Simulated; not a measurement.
## Y: single-point calculation

- system: Y (Im-3m, 1 atom in the cell)
- method: DFT, r2SCAN, plane waves (500 eV) with PAW, scalar-relativistic, spin-polarised

It belongs to a series of runs on one base structure; here: volume × 1.0.

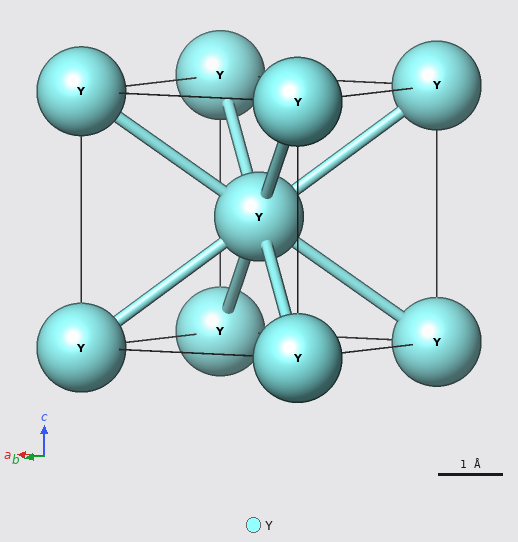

Fig. 1: The structure as given in the input (ball-and-stick view of the cell 2 times as large as that of the calculation, set on its symmetry axes, seen at an oblique angle). Near neighbours in the crystal (not all of them lie inside the picture): Y has 8 Y at 3.53 Å.

**The input**
```yaml
crystal:
  lattice:
    - [-2.0359161491, 2.0359161491, 2.0359161491]
    - [2.0359161491, -2.0359161491, 2.0359161491]
    - [2.0359161491, 2.0359161491, -2.0359161491]
  atoms:
    - { symbol: "Y", position: [0.0, 0.0, 0.0], spin: 0.256 }
hamiltonian:
  xc: r2scan
  pseudopotentials:
    kind: paw
    paw:
      "Y": "pseudopotentials/Y.paw"
basis:
  ecutwfc: 500
  fft_grid_basis: typed
kpoints:
  mp_grid: { grid: [18, 18, 18], shift: [0, 0, 0] }
magnetization:
  spin_polarized: true
scf:
  occupations: { method: fermi_dirac, width: 0.05 }
output:
  stress: true
```

**Log**
```
Engine: dft, x86_64-unknown-linux-gnu
Pseudopotentials: kind: paw
Pseudopotential: Y, paw, valence charge 11, recommended cutoff 500 eV (meta_gga), [file]
Functional definition: r2SCAN
  parameter k0 = 0.174
  parameter k1 = 0.065
  parameter a1 = 4.9479
  exchange = r2scan_x(k0 = k0, k1 = k1, a1 = a1)
  correlation = r2scan_c
Crystal: 1 atoms, lattice volume = 33.755 Å³
Basis set: ecut = 500 eV, 887 PW (Γ), exchange–correlation on 108×108×108 points (64 copies of the dense FFT grid, shifted against one another)
Bands: 10, of which v1, the nominal top of the filled ones, is band 6 counted from 1 (5 counted from 0)
Symmetry: 48 space group operations
Space group: Im-3m (ITA 229), of the structure as read, at distance tolerance 3.2e-5 Å
Magnetic group: BNS 229.140 (UNI 1642), of the structure as read, at distance tolerance 3.2e-5 Å
k-points: 195 of 5832
Non-local potential: Y, projectors of the file, l = 0: 3, l = 1: 2, l = 2: 2, l = 3: 1
PAW form: soft (Blöchl's): semilocal exchange-correlation on the pseudo side does not see the compensation charge
PAW frozen core: Y, regenerated for the run's functional (the file was generated under x = pbe(κ = 0.804, μ = 0.2195149727645171), c = pbe(β = 0.06672455060314922))
PAW one-centre angular grid: Y, 590 points (default); XC on 160 Gauss nodes
Initial density: superposition of atomic densities (chi_scale 0.1, normalization cell)
Starting moments: Σ|m| = 0.256 μB on 1 of 1 site
Initial wavefunctions: pseudopotential atomic-orbital guess
Functional: x = r2scan, c = r2scan; τ floored in thin density (d = 2e-4 eV/Å³)
iter 1 solved again at ethr=1.53e-3 eV; its pass at ethr=3.10e-3 eV (dr2=1.69e-1 eV) is discarded
SCF iter   1: F=—  HF=-3859.569485 eV  |F-HF|=—  |Δ(HF+E_count)|=         —  Δρ=1.07e-2 (↑1.07e-2 ↓8.01e-3)  dr2=1.73e-1  dr2_τ=7.65e-4  dr2_m=1.22e-3  M=0.233 μB ∫|m|=0.233 μB  β_m=1.00  ethr=1.53e-3  ⟨swp⟩=1.6  Hψ=30338  notcnv=0
Mixer restart at iter 1: flushing history
preconditioner: auto → Kerker (q_TF=auto, 2.263 Å⁻¹)  [metal: Δε(μ)=0.002 eV  Ē_g=4.768 eV  σ=0.050 eV  W_gap=0.01  n_scr=12 (ndim 8)  ℏωp=11.1 eV  f_vac=0.000  D(μ)=2.36/eV (n_scr^D=18)]
spin=Collinear: Kerker preconditioning applied to the charge; magnetization (m = ρ↑ − ρ↓) channel mixes plain (no charge-response kernel on spin).
SCF iter   2: F=—  HF=-3859.631278 eV  |F-HF|=—  |Δ(HF+E_count)|=         —  Δρ=8.02e-3 (↑8.02e-3 ↓7.27e-3)  dr2=1.17e-1  dr2_τ=1.51e-4  dr2_m=1.07e-4  M=0.237 μB ∫|m|=0.237 μB  β_m=1.00  ethr=1.53e-3  ⟨swp⟩=2.4  Hψ=6068  notcnv=0
Mixer restart at iter 2: flushing history
SCF iter   3: F=—  HF=-3859.624331 eV  |F-HF|=—  |Δ(HF+E_count)|=   6.95e-3  Δρ=6.24e-3 (↑6.24e-3 ↓6.08e-3)  dr2=7.64e-2  dr2_τ=1.36e-4  dr2_m=7.44e-5  M=0.265 μB ∫|m|=0.265 μB  β_m=0.59  ethr=1.07e-3  ⟨swp⟩=1.5  Hψ=4556  notcnv=0  κ⁻¹=1.0e0(r=1)
SCF iter   4: F=—  HF=-3859.616370 eV  |F-HF|=—  |Δ(HF+E_count)|=   7.96e-3  Δρ=2.43e-3 (↑1.72e-3 ↓2.43e-3)  dr2=2.10e-3  dr2_τ=3.79e-5  dr2_m=6.22e-4  M=0.385 μB ∫|m|=0.385 μB  β_m=1.00  ethr=6.95e-4  ⟨swp⟩=2.5  Hψ=7514  notcnv=0  κ⁻¹=8.1e-4(r=2)
SCF iter   5: F=—  HF=-3859.618932 eV  |F-HF|=—  |Δ(HF+E_count)|=   2.56e-3  Δρ=7.88e-4 (↑7.78e-4 ↓7.88e-4)  dr2=5.41e-4  dr2_τ=4.01e-6  dr2_m=3.72e-5  M=0.414 μB ∫|m|=0.414 μB  β_m=1.00  ethr=1.91e-5  ⟨swp⟩=2.0  Hψ=7636  notcnv=0  κ⁻¹=3.6e-4(r=3)
SCF iter   6: F=—  HF=-3859.618854 eV  |F-HF|=—  |Δ(HF+E_count)|=   7.84e-5  Δρ=4.12e-4 (↑4.12e-4 ↓2.29e-4)  dr2=4.57e-5  dr2_τ=1.58e-6  dr2_m=1.94e-5  M=0.444 μB ∫|m|=0.444 μB  β_m=1.00  ethr=4.92e-6  ⟨swp⟩=3.0  Hψ=5966  notcnv=0  κ⁻¹=3.6e-4(r=4)
SCF iter   7: F=—  HF=-3859.618898 eV  |F-HF|=—  |Δ(HF+E_count)|=   4.48e-5  Δρ=1.87e-4 (↑1.87e-4 ↓1.60e-4)  dr2=7.16e-6  dr2_τ=7.81e-7  dr2_m=6.23e-6  M=0.462 μB ∫|m|=0.462 μB  β_m=1.00  ethr=4.15e-7  ⟨swp⟩=2.0  Hψ=6246  notcnv=0  κ⁻¹=5.9e-5(r=5)
SCF iter   8: F=—  HF=-3859.618927 eV  |F-HF|=—  |Δ(HF+E_count)|=   2.88e-5  Δρ=1.05e-4 (↑1.05e-4 ↓1.01e-4)  dr2=1.92e-6  dr2_τ=2.04e-7  dr2_m=2.03e-6  M=0.473 μB ∫|m|=0.473 μB  β_m=1.00  ethr=6.51e-8  ⟨swp⟩=2.0  Hψ=6258  notcnv=0  κ⁻¹=4.4e-6(r=6)
SCF iter   9: F=—  HF=-3859.618937 eV  |F-HF|=—  |Δ(HF+E_count)|=   9.56e-6  Δρ=4.49e-5 (↑4.49e-5 ↓3.24e-5)  dr2=3.99e-7  dr2_τ=1.42e-8  dr2_m=2.29e-7  M=0.484 μB ∫|m|=0.484 μB  β_m=1.00  ethr=1.74e-8  ⟨swp⟩=2.1  Hψ=6268  notcnv=0  κ⁻¹=1.0e-6(r=7)
SCF iter  10: F=—  HF=-3859.618934 eV  |F-HF|=—  |Δ(HF+E_count)|=   2.51e-6  Δρ=2.12e-5 (↑2.12e-5 ↓1.17e-5)  dr2=1.89e-7  dr2_τ=1.84e-9  dr2_m=8.76e-9  M=0.488 μB ∫|m|=0.488 μB  β_m=1.00  ethr=3.63e-9  ⟨swp⟩=2.0  Hψ=6274  notcnv=0  κ⁻¹=2.6e-7(r=8)
SCF iter  11: F=—  HF=-3859.618933 eV  |F-HF|=—  |Δ(HF+E_count)|=   1.12e-6  Δρ=1.12e-5 (↑5.46e-6 ↓1.12e-5)  dr2=4.77e-8  dr2_τ=3.79e-10  dr2_m=4.86e-9  M=0.488 μB ∫|m|=0.488 μB  β_m=1.00  ethr=1.71e-9  ⟨swp⟩=2.0  Hψ=6207  notcnv=0  κ⁻¹=5.5e-8(r=8)
SCF iter  12: F=—  HF=-3859.618933 eV  |F-HF|=—  |Δ(HF+E_count)|=   1.37e-7  Δρ=3.91e-6 (↑3.30e-6 ↓3.91e-6)  dr2=2.93e-9  dr2_τ=3.43e-10  dr2_m=2.72e-9  M=0.487 μB ∫|m|=0.487 μB  β_m=1.00  ethr=4.34e-10  ⟨swp⟩=2.1  Hψ=6187  notcnv=0  κ⁻¹=1.2e-6(r=8)
SCF iter  13: F=—  HF=-3859.618933 eV  |F-HF|=—  |Δ(HF+E_count)|=   9.21e-9  Δρ=1.52e-6 (↑1.52e-6 ↓1.51e-6)  dr2=6.70e-10  dr2_τ=8.62e-11  dr2_m=7.07e-11  M=0.487 μB ∫|m|=0.487 μB  β_m=1.00  ethr=2.66e-11  ⟨swp⟩=2.5  Hψ=6477  notcnv=0  κ⁻¹=9.6e-7(r=8)
SCF iter  14: F=—  HF=-3859.618933 eV  |F-HF|=—  |Δ(HF+E_count)|=   2.12e-8  Δρ=6.82e-7 (↑6.82e-7 ↓6.77e-7)  dr2=1.08e-10  dr2_τ=1.83e-11  dr2_m=5.45e-11  M=0.487 μB ∫|m|=0.487 μB  β_m=1.00  ethr=6.09e-12  ⟨swp⟩=1.0  Hψ=11677  notcnv=0  κ⁻¹=3.6e-6(r=8)
SCF iter  15: F=-3859.618933 eV  HF=-3859.618933 eV  |F-HF|=1.11e-10  |Δ(HF+E_count)|=  8.07e-10  Δρ=3.90e-7 (↑3.90e-7 ↓3.80e-7)  dr2=1.88e-11  dr2_τ=3.92e-12  dr2_m=3.42e-11  M=0.487 μB ∫|m|=0.487 μB  ethr=1.00e-12  ⟨swp⟩=2.7  Hψ=7976  notcnv=0
SCF 1 converged in 15 iterations: F = -3859.618933 eV  dr2 = 1.88e-11
  greatest PAW one-centre occupation: 0.996 electrons in one spin orbital (limit 2), on the Y atom at site 0 (counted from 0), in its partial waves of l = 0
```

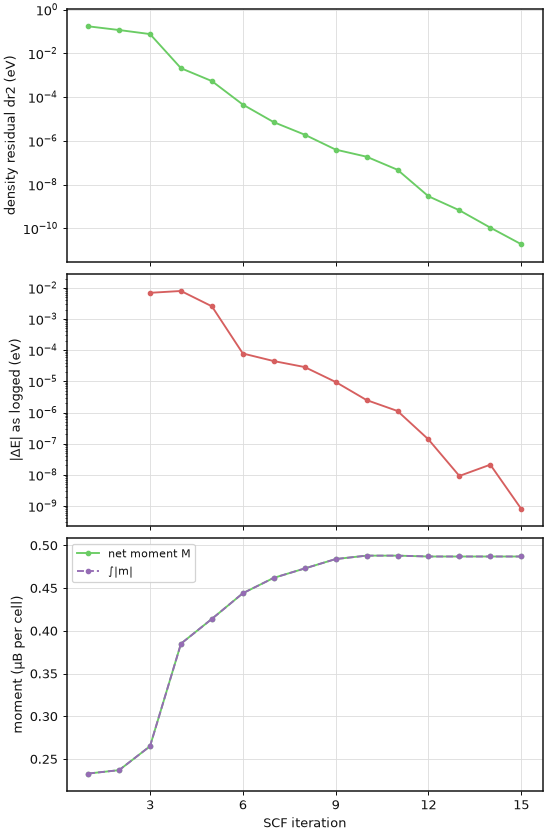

Fig. 2: Convergence of the self-consistent field: density residual dr2, size of the energy change and magnetic moment against the SCF iteration. The residual falls at every step. The net moment goes from 0.2 to 0.5 μB per cell.

```
this state was not tested for a lower state beside it, because the mixer in use, unlike msr1, does not test its closes by its own steps (another_mixer; see scf.mixing.algorithm and scf.lower_state_search)
SCF converged after 15 iterations
Magnetization: 0.4871 μB (5.7436 up, 5.2564 down)
Absolute magnetization: 0.4871 μB (∫|ρ↑−ρ↓|, with the PAW one-centre terms)
Spin contamination: 0.0005 ħ² per cell (⟨S²⟩ above its minimum at these occupations)
Per-site moments (μB) at R_I (Å): [(0.25558909966119253, 1.4546029617038592)]
Free energy (F): -3859.618933 eV
Harris-Foulkes:  -3859.618933 eV  (|F-HF|=1.11e-10)
Internal energy: -3859.602958 eV  (E = F + TS)
E sigma→0 (E₀):  -3859.610946 eV
Entropy (-TS):   -0.015975 eV (-15.975 meV/atom)
Fermi energy:    9.211468 eV
--- Per-component energies (eV) ---
  E_band       = -134.268575
  E_kinetic    = 303.455044
  E_local      = -621.291396  (includes V_loc(G=0)·N_el)
  E_nonlocal   = 49.715768
  E_hartree    = 196.097169
  E_xc         = -167.191096
  E_vxc        = -220.852425  (∫ρ·V_xc dr)
  E_paw        = -2841.611535  (= ΣΔE_a)
  E_vpaw       = -49.553272  (= ΣTr[D̂ρ^β])
  E_aug_tail   = 0.000003  (compensation charges beyond the density's cutoff)
  E_vtau       = 12.063404  (kinetic-family band-sum trace: ∫τ·v_τ [+ j·A + Jᵃ·Aᵃ] dr)
  E_ewald      = -778.622962
  E_core_change = -0.153953  (= ΣΔE_core)
  E_smearing   = -0.015975  (= −TS)
  E_closure    = 0.000000  (closes the sum)
  Σ components = -3859.618933   (vs F -3859.618933, Δ=0.00e0)
--- Stress (GPa, compression-positive) ---
        0.025291       0.000000       0.000000
        0.000000       0.025291       0.000000
       -0.000000      -0.000000       0.025291
  P = ⅓ Tr σ = 0.0253 GPa (0.253 kbar)
```

**Summary**

| quantity | value |
| --- | --- |
| outcome | converged |
| space group (tolerance 0.01 Å) | Im-3m (229) |
| electrons treated | 11 |
| free energy | −3859.6189 eV |
| Fermi energy | 9.211 eV |
| net moment of the cell | 0.49 μB |
| integrated absolute moment | 0.49 μB |
| pressure | 0.03 GPa |
| hardware | 2 threads of an x86-64 CPU, shared host |
| wall time | 13 s (CPU time 23 s) |
| peak memory | 0.55 GiB |

Warnings of the run: no lower state was ruled out.
